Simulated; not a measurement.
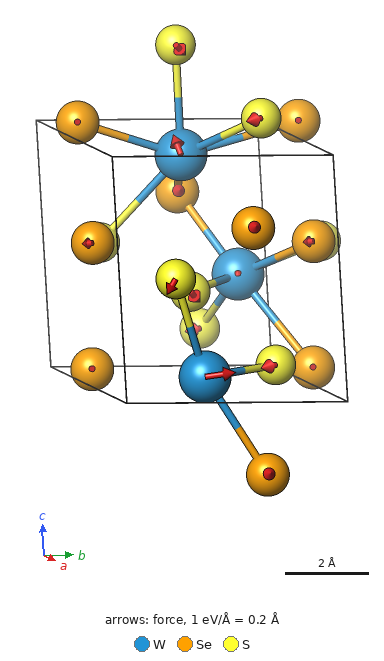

Starting geometry of an amorphous cell of composition WSeS (coarse preliminary run) with the computed forces as red arrows. A ball-and-stick model of the cell of the calculation, seen slightly off an axis.

Case: atoms packed at random at 1.25 times the crystal's volume.

All numbers below come from DFT PBEsol, scalar-relativistic, plane waves, PAW. Set-up: plane-wave cutoff 420 eV; k-point mesh 2 × 2 × 2; occupations gaussian; smearing width 0.1 eV; mesh shifted by (0.5, 0.5, 0.5); no spin polarisation; cell and atoms relaxed; force threshold 0.04 eV/Å; at most 70 steps.

### Is this structure relaxed? If not, where do the atoms go?

It isn't relaxed: the largest force vector, on a W atom, is 3.88 eV/Å. The final displacements follow the starting forces only in part (cosine between the two patterns 0.47). The largest move relative to the cell is that of a W atom, 1.82 Å along [1 3 2]. By element the largest moves are W 1.82 Å, S 1.25 Å, Se 1.02 Å. The drawn cell changes as follows: a 6.424 → 5.942 Å (−7.5 %), b 5.776 → 6.012 Å (+4.1 %), c 6.001 → 6.139 Å (+2.3 %), α 91.6° → 82.6°, β 101.9° → 118.3°, γ 95.2° → 112.5°; the volume changes by −17.8 %. Some distances before and after: S–W 6.385 → 2.494 Å, S–W 3.002 → 5.517 Å, Se–Se 5.250 → 3.312 Å, S–Se 3.085 → 4.952 Å. New near contacts form: Se–W (3.54 → 2.70 Å), Se–W (3.83 → 2.61 Å), Se–W (3.85 → 2.59 Å), S–W (3.53 → 2.35 Å). Near contacts open: Se–W (2.79 → 3.92 Å), S–W (3.00 → 5.52 Å). Among the angles between lasting bonds that change: Se–W–S 61.8° → 163.0°, W–S–W 88.5° → 176.6°, W–S–W 153.7° → 103.9°. The energy falls by 14.055 eV per cell of the calculation in 27 accepted moves (31 points after the start). The largest force component goes from 3.5 to 0.021 eV/Å. The pressure goes from −22.71 to 0.02 GPa. The line search rejected the trial steps at points 11, 24 of the run, counted from 0. At 2 points the geometry stayed and the basis and grid were re-selected for the new cell (energy shift of 10.3 meV per cell of the calculation at most each time).

Limits of the set-up: the periodic images lie only 5.8 Å apart, so the values are limited by the cell's size.

Time and hardware: the PBEsol cell relaxation behind this (9 atoms in its input) took 2.1 min on 2 threads of Intel Xeon Platinum 8259CL (Skylake/Cascade Lake). Command: `dft run input.yaml --threads 2 --pin off --max-ram 4096MiB --backend cpu --events-out ev --progress --plain --runs-dir out`. The host was shared with other jobs. The program was a development build.
